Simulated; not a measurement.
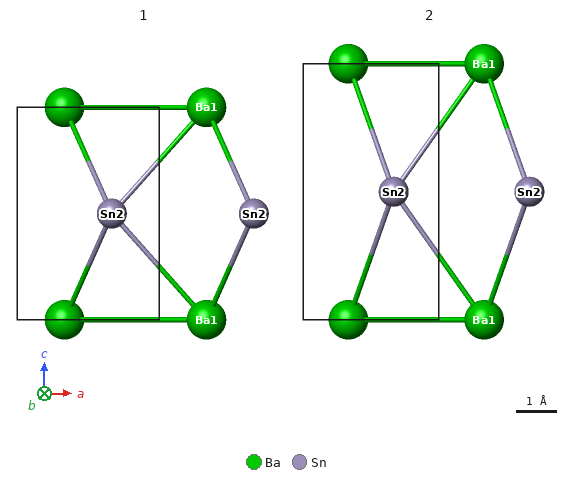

Two geometries of solid BaSn (a generated structure, set up in P-6m2), drawn at one scale. One is the start of a relaxation, the other its converged end. The picture is a ball-and-stick view of the cell of the calculation, repeated 2 × 1 × 1 with one cell outlined, seen along the b axis.

These are results of an electronic-structure code, DFT PBE, scalar-relativistic, plane waves, PAW, not measurements. (plane-wave cutoff 420 eV; k-point mesh 18 × 18 × 10; occupations gaussian; smearing width 0.1 eV; no spin polarisation; cell and atoms relaxed; force threshold 0.01 eV/Å; at most 80 steps)

> Which one is relaxed?

Structure 1 is the relaxed one. The energy falls by 0.460 eV per cell of the calculation in 6 accepted moves (7 points after the start). All forces vanish by symmetry, so only the cell relaxes. Pressure: −3.15 GPa at the start and 0.01 GPa at the end. At 1 point the geometry stayed and the basis and grid were re-selected for the new cell (energy shift of 0.1 meV per cell of the calculation at most each time). No atom moves by more than 0.005 Å relative to the cell. The volume changes by −9.3 %, with a = b 3.995 → 4.178 Å (+4.6 %), c 6.524 → 5.412 Å (−17.0 %). Near-neighbour distances that change, for instance: Ba1–Sn2 3.995 → 3.625 Å, Ba1–Ba1 3.995 → 4.178 Å. Bond angles that change, for instance: Ba1–Sn2–Ba1 109.5° → 96.6°, Ba1–Sn2–Ba1 60.0° → 70.4°, Ba1–Sn2–Ba1 146.4° → 141.1°. The space group stays P-6m2 (No. 187).

Cost: the PBE cell relaxation behind this (2 atoms in its input) took 7 min of wall time on one thread of Arm Neoverse V1, with a peak memory of 0.63 GiB. Launch command: `dft run input.yaml --threads 1 --pin off --max-ram 2048MiB --backend cpu --events-out ev --progress --plain --runs-dir out`. The host was shared with other jobs. The program was a development build.
